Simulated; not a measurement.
# Al₂InN₃: what the fields show

Input file:

```
crystal:
  lattice:
    - [2.8585040442, 1.6503580794, 3.3086566439]
    - [-2.8585040442, 1.6503580794, 3.3086566439]
    - [0.0, -3.3007161588, 3.3086566439]
  atoms:
    - { symbol: Al, position: [0.7526438278, 0.7526438278, 0.7526438278] }
    - { symbol: Al, position: [0.2473561722, 0.2473561722, 0.2473561722] }
    - { symbol: In, position: [0.0, 0.0, 0.0] }
    - { symbol: "N", position: [0.0, 0.5, 0.0] }
    - { symbol: "N", position: [0.5, 0.0, 0.0] }
    - { symbol: "N", position: [0.0, 0.0, 0.5] }
kpoints:
  mp_grid: { grid: [6, 6, 6] }
hamiltonian:
  xc: r2scan
  dispersion: rvv10
scf:
  occupations: { method: fermi_dirac, width: 0.03 }
relax:
  f_tol: 0.01
  cell: {}
  max_steps: 120
output:
  write_density: true
  write_potential: true
  elf: true
  volumetric_format: npy
```

Run with:

```sh
dft run input.yaml --threads 2 --pin off --max-ram 20275MiB --backend cpu --events-out ev --progress --plain --runs-dir out
```

Below, planes, directions and counts refer to the conventional cell (a = 5.72 Å, b = 5.72 Å, c = 9.98 Å, α = 90.00°, β = 90.00°, γ = 120.00°).

The fields are those of the relaxed geometry.

Space group R-3m; a cell that goes back to a database of computed crystals (as listed there, or changed since), not necessarily the ambient phase; started from the Li2GaCu3-166 prototype, which need not be the ambient phase.

The calculation used an electronic-structure code, DFT, r2SCAN+rVV10, plane waves, PAW.

In a PAW calculation such maps are meaningful between the atoms, not at the nuclei.

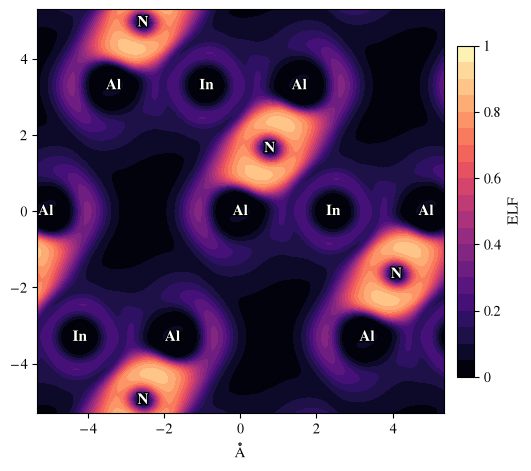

Figure 1. Electron localisation function on the (110) plane of the conventional cell.

What does the map show?

The plane passes through Al, In and N nuclei.
Al–N (1.82 Å): the ELF peaks at about 0.90 in the valence shell of N, 0.8 Å from its nucleus, and is about 0.85 at the midpoint.
In–N (2.34 Å): the ELF peaks at about 0.80 in the valence shell of N, 0.7 Å from its nucleus, and is about 0.20 at the midpoint (no shared electron pair shows on this line).

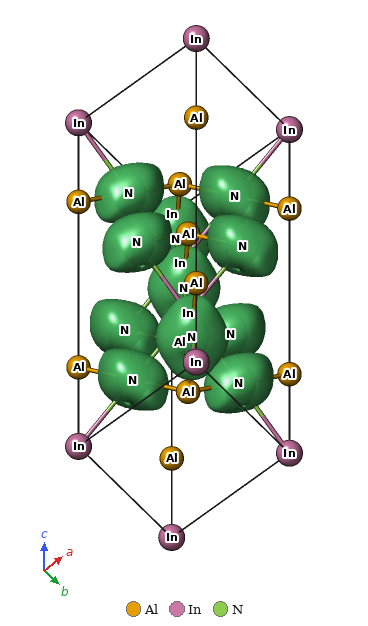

Figure 2. Isosurface of the ELF at 0.75 (green), seen at an oblique angle. Only the valence region is drawn (cores and ρ < 0.01 e/Å³ removed). Sticks mark near contacts.

Where are the electrons localised?

The ELF exceeds this value in nine regions on N in which the atom's valence shell and bonds are merged, counted in one cell of 18 atoms. Any copies at cell faces, edges or corners count once.

Time and hardware: the r2SCAN+rVV10 relaxation behind this (6 atoms in its input) took 39 s of wall time on 2 threads of AMD EPYC 7R13 (Zen 3), with a peak memory of 0.93 GiB. The host was shared with other jobs. The program was a development build.
